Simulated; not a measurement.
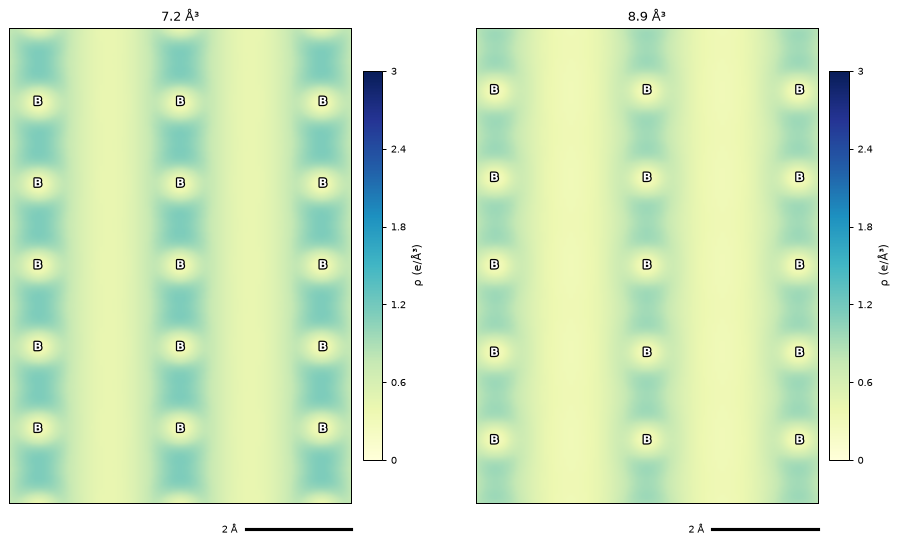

B. The valence charge density (pseudo) of cells scaled evenly to different volumes (given per atom above each panel), on the (11̄0) plane of each (indices in the axes of the cell below), at one length scale and on one colour scale.

A generated structure, not necessarily the stable one.

These are results of DFT, LDA (PW92), plane waves (420 eV) with PAW, scalar-relativistic, not measurements.

Core electrons are frozen (PAW), and the valence fields are smoothed inside the atomic spheres.

The largest cell:

```cif
data_structure
_symmetry_space_group_name_H-M 'P 1'
_symmetry_Int_Tables_number 1
_cell_length_a 3.7990
_cell_length_b 3.7990
_cell_length_c 2.8924
_cell_angle_alpha 90.000
_cell_angle_beta 90.000
_cell_angle_gamma 154.788
_cell_volume 17.78
loop_
_atom_site_label
_atom_site_type_symbol
_atom_site_fract_x
_atom_site_fract_y
_atom_site_fract_z
_atom_site_occupancy
B1 B 0.06797 0.93203 0.00000 1
B2 B 0.68203 0.31797 0.50000 1
```

| volume (Å³/atom) | B–B contact in the plane (Å) | ρ at its midpoint (e/Å³) | pressure (GPa) | 
| --- | --- | --- | --- |
| 7.24 | 1.549 | 1.132 | 32.5 | 
| 7.57 | 1.572 | ? | ? | 
| 8.89 | 1.658 | 0.940 | −13.7 | 

> What values belong in the row with question marks?

Over the known rows ln ρ falls by 1.71 per Å of B–B distance (the line through the two), which gives 1.088 e/Å³ at 1.572 Å; the calculation gives 1.088 e/Å³. For the pressure, a straight line in volume between the neighbouring rows gives 23.3 GPa; the calculation gives 19.7, lower because pressure rises ever faster on compression.

Run times: 3 timed runs behind this (inputs of 2 atoms) needed 6.2 to 6.8 s of wall time each, on 2 threads of Arm Neoverse V1. The hosts were shared, and the program was a development build.
